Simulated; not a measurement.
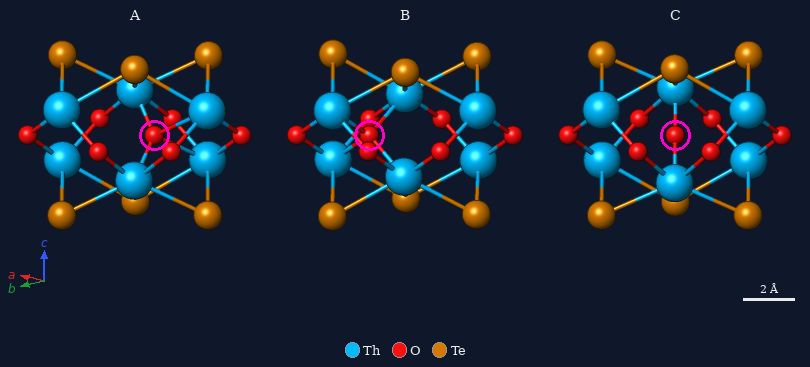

3 geometries from a converged minimum-energy path of a defect cell of composition Th8Te8O7 (23 atoms in the cell), shuffled. Style: ball-and-stick. Shown: the atoms within 4.4 Å of the middle of the path, from a free direction. The moving atom is ringed, with any periodic copies. Bonds to atoms that aren't drawn are left out.

Theory: DFT PBE, scalar-relativistic, plane waves, PAW. Run with plane-wave cutoff 420 eV; k-point mesh 2 × 2 × 2; Gaussian smearing 0.05 eV; 3 movable images; climbing image.

> Which of them lies highest in energy?

C. In order along the path, whose images run from 0 to 4: B (image 0, 0.00 eV), C (image 2, +1.93 eV), A (image 3, +0.89 eV). It is a vacancy jump: a nearby atom moves into the empty site and leaves its own site empty. An O atom travels furthest, 2.83 Å from end to end, along [−1 −1 0], on a straight line. At the highest image its nearest neighbour (Th) is 2.17 Å away, against 2.42 Å at the start, and the surrounding atoms stand up to 0.26 Å off the mean of their end positions.

Limits of the set-up: the k-point mesh may be coarse for a cell with partly filled bands; the periodic images lie only 8.1 Å apart, so the values are limited by the cell's size.

Cost: 5.2 min on 8 threads of Arm Neoverse V1 (shared host), peak memory 5 GiB.
